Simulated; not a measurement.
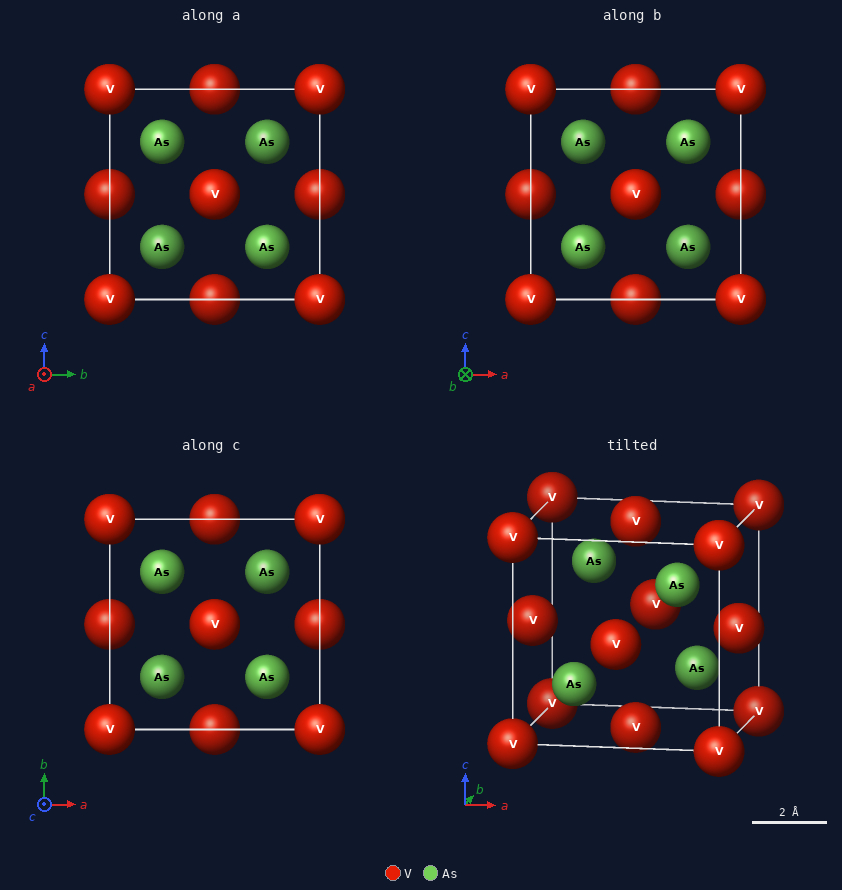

Crystal structure, spheres-only style, seen along the a axis, along the b axis, along the c axis and slightly off an axis. Thin lines show the conventional unit cell, with boundary atoms drawn in all their periodic places.

Lattice parameters: a = 5.6867 Å, b = 5.6867 Å, c = 5.6867 Å, α = 90.000°, β = 90.000°, γ = 90.000°.

Set out the cell and atoms as a CIF in P1 with every atom of the cell.

Answer.
```cif
data_structure
_symmetry_space_group_name_H-M 'P 1'
_symmetry_Int_Tables_number 1
_cell_length_a 5.6867
_cell_length_b 5.6867
_cell_length_c 5.6867
_cell_angle_alpha 90.000
_cell_angle_beta 90.000
_cell_angle_gamma 90.000
_cell_volume 183.90
loop_
_atom_site_label
_atom_site_type_symbol
_atom_site_fract_x
_atom_site_fract_y
_atom_site_fract_z
_atom_site_occupancy
V1 V 0.0000 0.0000 0.0000 1
As1 As 0.7500 0.7500 0.2500 1
V2 V 0.0000 0.5000 0.5000 1
As2 As 0.7500 0.2500 0.7500 1
V3 V 0.5000 0.0000 0.5000 1
As3 As 0.2500 0.7500 0.7500 1
V4 V 0.5000 0.5000 0.0000 1
As4 As 0.2500 0.2500 0.2500 1
```

Shown is a generated cell, made by putting these elements into a known structure type (the compound may or may not exist in this form), as it stood before any relaxation. The program was used for an electronic-structure calculation on it.

At this level of theory the cell isn't at rest (compressed, at 6 GPa), so its distances can differ from those at equilibrium, the more so the softer the solid.

The run behind this (4 atoms in its input) took 71 s (wall time) on one thread (processor not recorded). The program was a development build.
